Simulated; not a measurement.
## Two runs on C

System: C (P2/m, 1 atom in the cell).
Method of run A: DFT PBE, scalar-relativistic, plane waves, PAW, no spin polarisation.

The structure was made by a generator, so it may or may not be a known phase. Text and figures count atoms from 1; the logs count them from 0 in places.

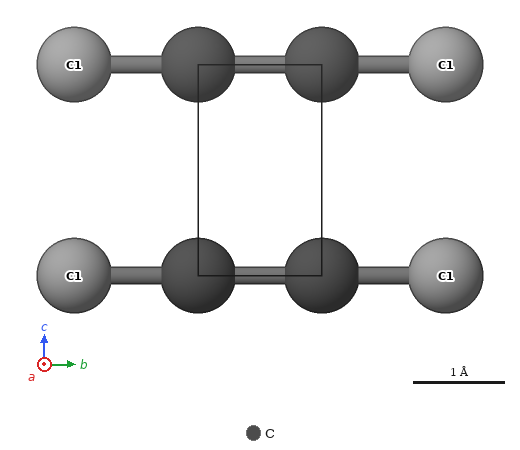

**Figure 1.** The input geometry (ball-and-stick view of the cell of the calculation, along the a axis; neighbours outside the cell are drawn fainter; atoms are numbered from 1 in the order of the input). An atom can appear more than once, as a periodic image.

### The input, run A
```yaml
crystal:
  lattice:
    - [2.02667644, 0.0, 0.0]
    - [0.0, 1.36145975, 0.0]
    - [-0.87718264, 0.0, 2.32163317]
  atoms:
    - { symbol: C, position: [0.5, 0.0, 0.0] }
basis:
  ecutwfc: 420
kpoints:
  mp_grid: { grid: [8, 12, 8] }
hamiltonian:
  xc: pbe
scf:
  occupations: { method: gaussian, width: 0.1 }
  lower_state_search: "off"
output:
  forces: true
  stress: true
  eigenvalues: true
```

Command:
```bash
dft run input.yaml --threads 1 --pin off --max-ram 2560MiB --backend cpu --events-out ev --progress --plain --runs-dir out
```

Hardware: 1 thread of Intel Xeon @ 2.70GHz, 189 GiB of memory available, shared host.

### Output, shortened to warnings, some set-up lines, iterations and results (run A)
```
Basis set: ecut = 420 eV, 123 PW (Γ), exchange–correlation on 30×20×36 points (8 copies of the dense FFT grid, shifted against one another)
Symmetry: 4 space group operations
k-points: 238 of 768
Initial density: superposition of atomic densities (neutral atoms: chi_scale 0, normalization atom), corrected by the library's trained network
[...]
SCF iter   1: F=—  HF=-248.463566 eV  |F-HF|=—  |Δ(HF+E_count)|=         —  Δρ=3.76e-2  dr2=4.67e-2  ethr=1.77e-3  ⟨swp⟩=4.8  Hψ=11378  notcnv=0
SCF iter   2: F=—  HF=-248.449793 eV  |F-HF|=—  |Δ(HF+E_count)|=   1.38e-2  Δρ=1.46e-2  dr2=5.29e-3  ethr=1.17e-3  ⟨swp⟩=1.7  Hψ=3554  notcnv=0  defer=43
SCF iter   3: F=—  HF=-248.448822 eV  |F-HF|=—  |Δ(HF+E_count)|=   9.71e-4  Δρ=2.13e-3  dr2=6.69e-5  ethr=1.32e-4  ⟨swp⟩=1.4  Hψ=1485  notcnv=0  defer=53
SCF iter   4: F=—  HF=-248.448860 eV  |F-HF|=—  |Δ(HF+E_count)|=   3.84e-5  Δρ=3.15e-4  dr2=1.59e-6  ethr=1.67e-6  ⟨swp⟩=1.7  Hψ=1590  notcnv=0  defer=53
SCF iter   5: F=-248.448861 eV  HF=-248.448861 eV  |F-HF|=1.43e-9  |Δ(HF+E_count)|=   1.15e-6  Δρ=1.36e-5  dr2=4.32e-9  ethr=3.98e-8  ⟨swp⟩=1.6  Hψ=1600  notcnv=0  defer=53
SCF iter   6: F=-248.448861 eV  HF=-248.448861 eV  |F-HF|=3.44e-12  |Δ(HF+E_count)|=   1.17e-9  Δρ=9.69e-7  dr2=1.27e-11  ethr=1.08e-10  ⟨swp⟩=2.2  Hψ=5049  notcnv=0
SCF 1 converged in 6 iterations: F = -248.448861 eV  dr2 = 1.27e-11
SCF converged after 6 iterations
Free energy (F): -248.448861 eV
Harris-Foulkes:  -248.448861 eV  (|F-HF|=3.44e-12)
Internal energy: -248.446793 eV  (E = F + TS)
E sigma→0 (E₀):  -248.447827 eV
Entropy (-TS):   -0.002068 eV (-2.068 meV/atom)
Fermi energy:    12.035812 eV
--- Per-component energies (eV) ---
  E_band       = 10.522649
  E_kinetic    = 90.737264
  E_local      = -73.542868  (includes V_loc(G=0)·N_el)
  E_nonlocal   = 27.481772
  E_hartree    = 15.800747
  E_xc         = -47.753244
  E_vxc        = -59.192985  (∫ρ·V_xc dr)
  E_paw        = -99.159287  (= ΣΔE_a)
  E_vpaw       = -6.562037  (= ΣTr[D̂ρ^β])
  E_aug_tail   = 0.000008  (compensation charges beyond the density's cutoff)
  E_ewald      = -162.011185
  E_smearing   = -0.002068  (= −TS)
  E_closure    = 0.000000  (closes the sum)
  Σ components = -248.448861   (vs F -248.448861, Δ=0.00e0)
--- Forces (eV/Å), atoms counted from 1 ---
  atom   1  C      0.00000000     0.00000000     0.00000000
  max |Σ_I F_I| component: 0.00e0 eV/Å
--- Stress (GPa, compression-positive) ---
       93.592968      -0.000000      -7.978220
       -0.000000     -89.371108       0.000000
       -7.978220       0.000000      76.634242
  P = ⅓ Tr σ = 26.9520 GPa (269.520 kbar)
```

For run B the input was changed thus:
```diff
-    - { symbol: C, position: [0.5, 0.0, 0.0] }
+    - { symbol: C, position: [0.5, 0.0, 0.0], spin: 1.0 }
+  populations: true
+magnetization:
+  spin_polarized: true
```

What does this change do to the results?

The energy is the same within 0.01 meV per atom. With spin allowed, the absolute moment of the cell comes to 0.00 μB. The SCF takes 15 iterations against 6. The two runs start from different initial densities, which also moves the count.

### Output, shortened to warnings, some set-up lines, iterations and results (run B)
```
WARN: the starting moments were not kept: the SCF closed with an absolute magnetisation of 5.3e-7 μB, where they sum to 1 μB in size (1 site). That is at most 0.1 of that sum. Measured as dr2_m measures the in/out step, that magnetisation stands 2.8e-13 eV from none, at or under the dr2_threshold of 1.0e-7 eV: it is no larger than a step whose dr2_m would equal this threshold. The system may hold …
Basis set: ecut = 420 eV, 123 PW (Γ), exchange–correlation on 30×20×36 points (8 copies of the dense FFT grid, shifted against one another)
Symmetry: 4 space group operations
k-points: 238 of 768
Initial density: superposition of atomic densities (chi_scale 0.1, normalization cell)
[...]
SCF iter   1: F=—  HF=-248.408076 eV  |F-HF|=—  |Δ(HF+E_count)|=         —  Δρ=1.18e-1 (↑7.56e-2 ↓1.18e-1)  dr2=7.54e-1  dr2_m=3.25e-1  M=0.202 μB ∫|m|=0.202 μB  β_m=0.30  …
SCF iter   2: F=—  HF=-248.356871 eV  |F-HF|=—  |Δ(HF+E_count)|=   5.12e-2  Δρ=8.14e-2 (↑5.53e-2 ↓8.14e-2)  dr2=2.69e-1  dr2_m=1.87e-1  M=0.160 μB ∫|m|=0.160 μB  β_m=0.30  …
SCF iter   3: F=—  HF=-248.344956 eV  |F-HF|=—  |Δ(HF+E_count)|=   1.19e-2  Δρ=4.40e-2 (↑4.40e-2 ↓4.22e-2)  dr2=3.65e-3  dr2_m=1.07e-1  M=0.124 μB ∫|m|=0.124 μB  β_m=0.30  …
SCF iter   4: F=—  HF=-248.389828 eV  |F-HF|=—  |Δ(HF+E_count)|=   4.49e-2  Δρ=3.25e-2 (↑3.25e-2 ↓3.21e-2)  dr2=5.70e-4  dr2_m=6.10e-2  M=0.099 μB ∫|m|=0.099 μB  β_m=0.30  …
SCF iter   5: F=—  HF=-248.415265 eV  |F-HF|=—  |Δ(HF+E_count)|=   2.54e-2  Δρ=2.40e-2 (↑2.40e-2 ↓2.40e-2)  dr2=1.04e-5  dr2_m=3.39e-2  M=0.084 μB ∫|m|=0.084 μB  β_m=0.30  …
[... 6 lines ...]
SCF iter  12: F=-248.448861 eV  HF=-248.448861 eV  |F-HF|=2.30e-8  |Δ(HF+E_count)|=   2.48e-7  Δρ=1.94e-5 (↑1.85e-5 ↓1.94e-5)  dr2=3.60e-9  dr2_m=2.00e-8  M=-0.000 μB …
SCF iter  13: F=-248.448861 eV  HF=-248.448861 eV  |F-HF|=6.36e-10  |Δ(HF+E_count)|=   3.25e-8  Δρ=6.25e-6 (↑6.25e-6 ↓4.41e-6)  dr2=1.33e-9  dr2_m=1.35e-9  M=0.000 μB …
SCF iter  14: F=-248.448861 eV  HF=-248.448861 eV  |F-HF|=1.19e-10  |Δ(HF+E_count)|=   1.61e-9  Δρ=1.83e-6 (↑1.29e-6 ↓1.83e-6)  dr2=2.27e-11  dr2_m=1.39e-10  M=0.000 μB …
SCF iter  15: F=-248.448861 eV  HF=-248.448861 eV  |F-HF|=5.68e-13  |Δ(HF+E_count)|=  2.12e-10  Δρ=1.05e-7 (↑1.05e-7 ↓1.03e-7)  dr2=2.51e-13  dr2_m=4.74e-13  M=-0.000 μB …
SCF 1 converged in 15 iterations: F = -248.448861 eV  dr2 = 2.51e-13
SCF converged after 15 iterations
Magnetization: -0.0000 μB (2.0000 up, 2.0000 down)
Absolute magnetization: 0.0000 μB (∫|ρ↑−ρ↓|, with the PAW one-centre terms)
Spin contamination: 0.0000 ħ² per cell (⟨S²⟩ above its minimum at these occupations)
Per-site moments (μB) at R_I (Å): [(-2.553780606564634e-7, 0.5616021468750001)]
Free energy (F): -248.448861 eV
Harris-Foulkes:  -248.448861 eV  (|F-HF|=5.68e-13)
Internal energy: -248.446793 eV  (E = F + TS)
E sigma→0 (E₀):  -248.447827 eV
Entropy (-TS):   -0.002068 eV (-2.068 meV/atom)
Fermi energy:    12.035812 eV
--- Per-component energies (eV) ---
  E_band       = 10.522648
  E_kinetic    = 90.737263
  E_local      = -73.542867  (includes V_loc(G=0)·N_el)
  E_nonlocal   = 27.481772
  E_hartree    = 15.800746
  E_xc         = -47.753243
  E_vxc        = -59.192985  (∫ρ·V_xc dr)
  E_paw        = -99.159287  (= ΣΔE_a)
  E_vpaw       = -6.562035  (= ΣTr[D̂ρ^β])
  E_aug_tail   = 0.000008  (compensation charges beyond the density's cutoff)
  E_ewald      = -162.011185
  E_smearing   = -0.002068  (= −TS)
  E_closure    = 0.000000  (closes the sum)
  Σ components = -248.448861   (vs F -248.448861, Δ=0.00e0)
--- Forces (eV/Å), atoms counted from 1 ---
  atom   1  C      0.00000000     0.00000000     0.00000000
  max |Σ_I F_I| component: 7.89e-31 eV/Å
--- Stress (GPa, compression-positive) ---
       93.592918      -0.000000      -7.978216
       -0.000000     -89.371034       0.000000
       -7.978216       0.000000      76.634218
  P = ⅓ Tr σ = 26.9520 GPa (269.520 kbar)
--- Löwdin populations: 1 site ---
  site symbol       q [e]    m [muB]
     0      C      3.9729    -0.0000
  spilling = 0.006774 (of n_electrons = 4.000000)
```

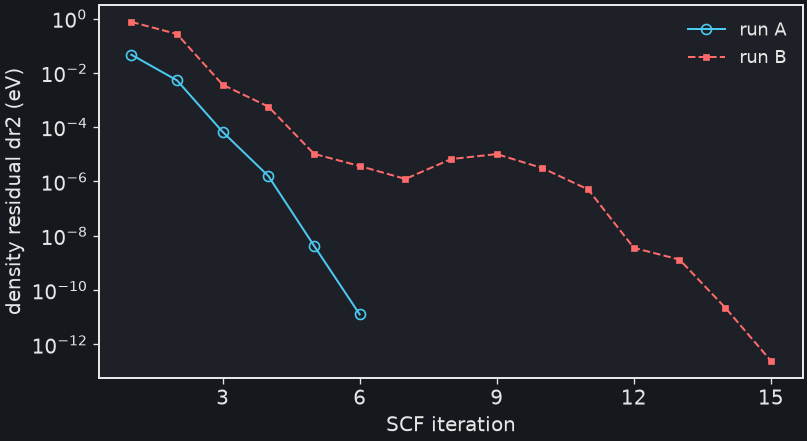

**Figure 2.** Convergence of the two runs: density residual dr2 against the SCF iteration. Run A takes 6 iterations in all, and run B takes 15.

### The two runs side by side

```tsv
quantity	run A	run B
outcome	converged	converged
free energy per atom (eV)	−248.4489	−248.4489
energy per atom, smearing taken to zero (eV)	−248.4478	−248.4478
gap on the mesh (eV)	0.00	0.00
pressure (GPa)	26.95	26.95
largest force (eV/Å)	0.000	0.000
SCF iterations	6	15
irreducible k-points	238	238
plane waves at Γ	123	123
net moment of the cell (μB)	–	0.00
absolute moment of the cell (μB)	–	0.00
wall time (shared host)	0.78 s	3.2 s
```

For run B: Warnings: starting moments were lost or changed.
